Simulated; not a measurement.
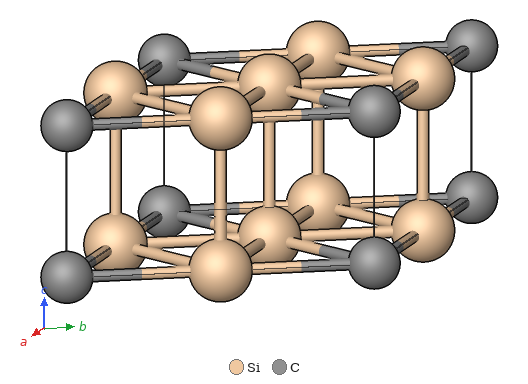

An orthographic ball-and-stick view of the structure, slightly off an axis. The conventional unit cell is outlined; an atom on or near a face, edge or corner is repeated at each equivalent position. Cell: a = 4.91 Å, b = 4.91 Å, c = 2.43 Å, α = 90.00°, β = 90.00°, γ = 120.00°.

Provenance: a random cell made by a generator, so it need not be a real form of the compound. Earlier steps of the study may have refined or changed the cell and positions. A calculation with the program used it as input.

Q: Explain the picture.

A: The solid is Si3C. It is primitive hexagonal, space group P6/mmm (No. 191). Counting shared atoms by their share gives 3 Si, 1 C, or 4 atoms. Si is coordinated by six Si and two C (about 2.4 Å to Si, 2.5 Å to C). Around each C lie six Si at about 2.5 Å. The bonds build a three-dimensional framework.

Results below were computed with DFT PBE, scalar-relativistic, plane waves, PAW; the settings were cutoff 420 eV, k-grid 12×12×18, Gaussian smearing of 0.1 eV, no spin polarisation.

Q: Does it come out as a metal, or with a gap?

A: No gap: in this calculation bands cross the Fermi level.

Q: Predict the Bader charges.

A: Si +0.28 e; C -0.83 e.

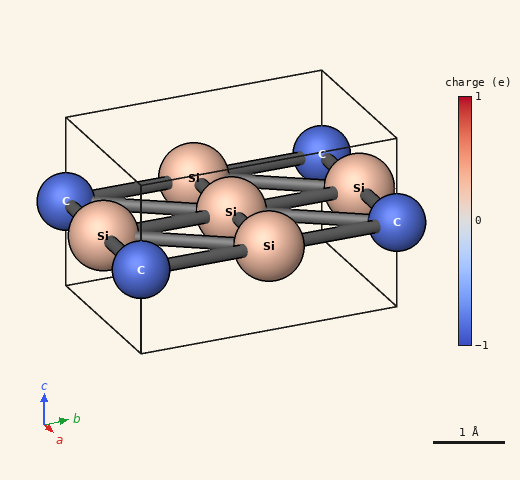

The atoms coloured by those charges. The run's cell of 4 atoms is drawn, so axes and origin can differ from the first picture.

Q: Has the structure come to rest?

A: Yes. All forces vanish to within 0.01 eV/Å. The pressure is 0.0 GPa, close to zero.

Run time: the PBE single point behind this (4 atoms in its input) took 25 s of wall time on one thread of Intel Xeon 6975P-C (Granite Rapids). The command was `dft run input.yaml --threads 1 --pin off --max-ram 2048MiB --backend cpu --events-out ev --progress --plain --runs-dir out`. The host was shared, so the time is rough. The program was a development build.
